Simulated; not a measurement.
Input file:

```
crystal:
  lattice:
    - [-3.3949084777, 3.3949084777, 3.0533767535]
    - [3.3949084777, -3.3949084777, 3.0533767535]
    - [3.3949084777, 3.3949084777, -3.0533767535]
  atoms:
    - { symbol: Hf, position: [0.0, 0.0, 0.0] }
    - { symbol: Hf, position: [0.75, 0.25, 0.5] }
    - { symbol: Si, position: [0.5, 0.5, 0.0] }
    - { symbol: Si, position: [0.25, 0.75, 0.5] }
    - { symbol: O, position: [0.1354499045, 0.3183441751, 0.8171057294] }
    - { symbol: O, position: [0.5012384457, 0.3183441751, 0.1828942706] }
    - { symbol: O, position: [0.2487615543, 0.9316558249, 0.3171057294] }
    - { symbol: O, position: [0.6145500955, 0.9316558249, 0.6828942706] }
    - { symbol: O, position: [0.6816558249, 0.8645500955, 0.1828942706] }
    - { symbol: O, position: [0.6816558249, 0.4987615543, 0.8171057294] }
    - { symbol: O, position: [0.0683441751, 0.3854499045, 0.3171057294] }
    - { symbol: O, position: [0.0683441751, 0.7512384457, 0.6828942706] }
basis:
  ecutwfc: 420
kpoints:
  mp_grid: { grid: [6, 6, 6] }
hamiltonian:
  xc: pbe
scf:
  occupations: { method: gaussian, width: 0.02 }
output:
  forces: true
  stress: true
  eigenvalues: true
  write_density: true
  write_potential: true
  elf: true
  volumetric_format: npy
relax:
  adjacent_minimum: "off"
  f_tol: 0.01
  max_steps: 30
  cell: { stress_tol: 0.1, fix: [volume] }
```

Run with:

```sh
dft run input.yaml --threads 1 --pin off --max-ram 2560MiB --backend cpu --events-out ev --progress --plain --runs-dir out
```

Below, planes, directions and counts refer to the conventional cell (a = 6.81 Å, b = 6.81 Å, c = 6.07 Å, α = 90.00°, β = 90.00°, γ = 90.00°).

The fields are those of the relaxed geometry.

Space group I4₁/amd; a generated structure, not necessarily the stable one; changed on purpose from its base cell (volume × 1.06, shape and atoms relaxed); computed pressure about −10 GPa in this cell.

These are results of an electronic-structure code, DFT PBE, scalar-relativistic, plane waves, PAW, not measurements.

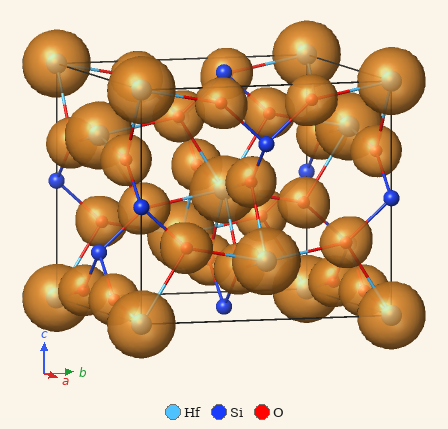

HfSiO$_{4}$. Isosurface of the valence pseudo-density at 1.5 e/Å³ (orange), seen slightly off an axis. Sticks mark near contacts.

In a PAW calculation such maps are meaningful between the atoms, not at the nuclei.

> How is the density connected at this value?

At this value the density breaks into separate islands; it holds about 65 % of the electrons treated as valence (semicore included). It bridges none of the near contacts. It is pinched off along the shortest Si–O (1.66 Å), Hf–O (2.21 Å) and Hf–O (2.29 Å) contacts. On the grid the lowest density along these lines, outside the cores, is 0.94 e/Å³ (Si–O, 1.66 Å), 0.51 e/Å³ (Hf–O, 2.21 Å) and 0.44 e/Å³ (Hf–O, 2.29 Å).

> Does the calculation make it a metal, or give it a gap?

It is gapped, with a Kohn–Sham gap of 5.0 eV at the computed k-points (the band edges may lie off the mesh, which would make the gap smaller).

A run of the PBE fixed-volume relaxation behind this (12 atoms in its input) took 1.8 min on one thread of Intel Xeon Platinum 8488C (Sapphire Rapids), with a peak memory of 0.62 GiB. The host was shared with other jobs. The program was a development build.
